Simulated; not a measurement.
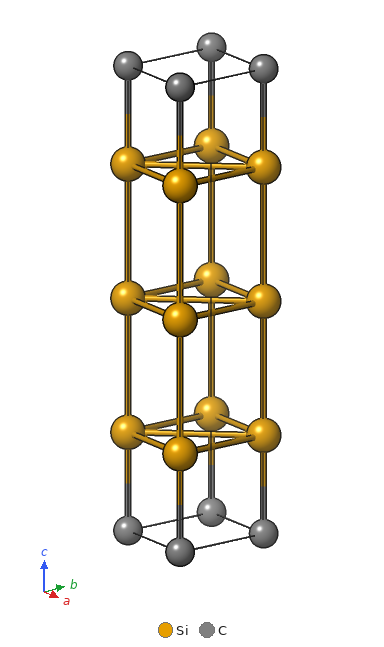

This ball-and-stick model is shown slightly off an axis. Atoms at the boundary of the conventional unit cell (the box) are drawn once for each face, edge or corner they touch. Cell: a = 2.58 Å, b = 2.58 Å, c = 8.90 Å, α = 90.00°, β = 90.00°, γ = 120.00°.

Origin of the cell: a structure type filled with these elements by a generator (whether the compound takes this form wasn't checked). Earlier steps of the study may have refined or changed the cell and positions. An electronic-structure calculation with the program was run on it.

Question: Explain the picture.

Answer: The solid is Si$_{3}$C. The symmetry is that of P6/mmm (No. 191), on a primitive hexagonal lattice. Atoms per cell: 4 (3 Si, 1 C). Coordination numbers (contacts within bonding distance): Si 8 and C 2.

Setup: DFT PBE, scalar-relativistic, plane waves, PAW; plane-wave cutoff 420 eV, k-point mesh 24×24×6, Gaussian smearing of 0.1 eV, no spin polarisation.

Question: What is the electronic character?

Answer: No gap: in this calculation bands cross the Fermi level.

Question: What charge does Bader's analysis assign to each element?

Answer: Si -0.05 to +0.67 e; C -1.29 e.

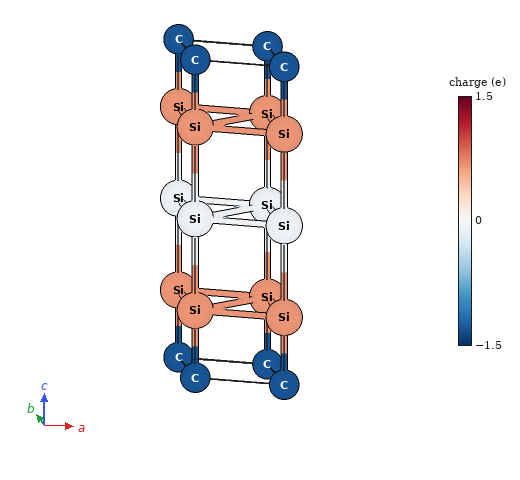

The atoms coloured by those charges. The run's cell of 4 atoms is drawn.

Question: Is this the optimised geometry for these settings?

Answer: Yes. All forces vanish to within 0.01 eV/Å. The pressure is 0.0 GPa, close to zero.

Timing: the PBE single point behind this (4 atoms in its input) needed 1.9 min (wall time) on one thread of Intel Xeon at 2.5 GHz (Skylake/Cascade Lake), with a peak memory of 0.53 GiB. Launch command: `dft run input.yaml --threads 1 --pin off --max-ram 2560MiB --backend cpu --events-out ev --progress --plain --runs-dir out`. The host was shared with other jobs. The program was a development build.
